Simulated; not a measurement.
TaNi

```yaml
crystal:
  lattice:
    - [5.47524, 0.00000, 0.00000]
    - [0.00000, 0.00000, -5.47524]
    - [0.00000, 5.47524, 0.00000]
  atoms:
    - { symbol: Ta, position: [0.75000, 0.75000, 0.25000] }
    - { symbol: Ta, position: [0.25000, 0.75000, 0.75000] }
    - { symbol: Ta, position: [0.25000, 0.25000, 0.25000] }
    - { symbol: Ta, position: [0.75000, 0.25000, 0.75000] }
    - { symbol: Ni, position: [0.50000, 0.50000, 0.00000] }
    - { symbol: Ni, position: [0.00000, 0.50000, 0.50000] }
    - { symbol: Ni, position: [0.00000, 0.00000, 0.00000] }
    - { symbol: Ni, position: [0.50000, 0.00000, 0.50000] }
```

Space group F-43m; a structure generated by program, which may or may not match a known phase; computed without spin polarisation.

Computed with DFT PBE, scalar-relativistic, plane waves, PAW.

Question: What can the converged valence pseudo-density and electron localisation function tell about the bonding?

Answer: Ta–Ni (2.37 Å): the density is about 0.57 e/Å³ at the midpoint; the ELF is about 0.35 at the midpoint.

Question: Does the calculation give a band gap?

Answer: It has no gap at the Fermi level at this level of theory.

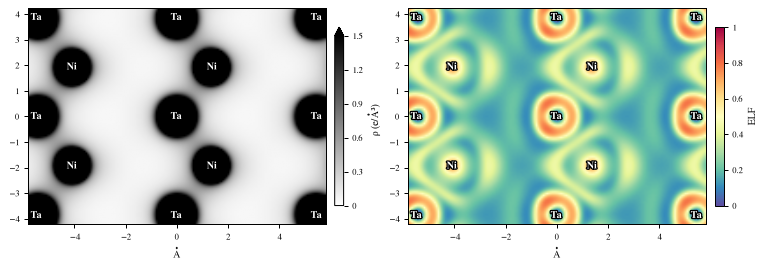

Computed valence pseudo-density and electron localisation function on the (101) plane of the conventional cell, in this order. 

The PBE cell relaxation behind this (2 atoms in its input) took 56 s on one thread of AMD EPYC (Zen 3), with a peak memory of 0.5 GiB. Launch command: `dft run input.yaml --threads 1 --pin off --max-ram 2560MiB --backend cpu --events-out ev --progress --plain --runs-dir out`. The host was shared, and the program was a development build.
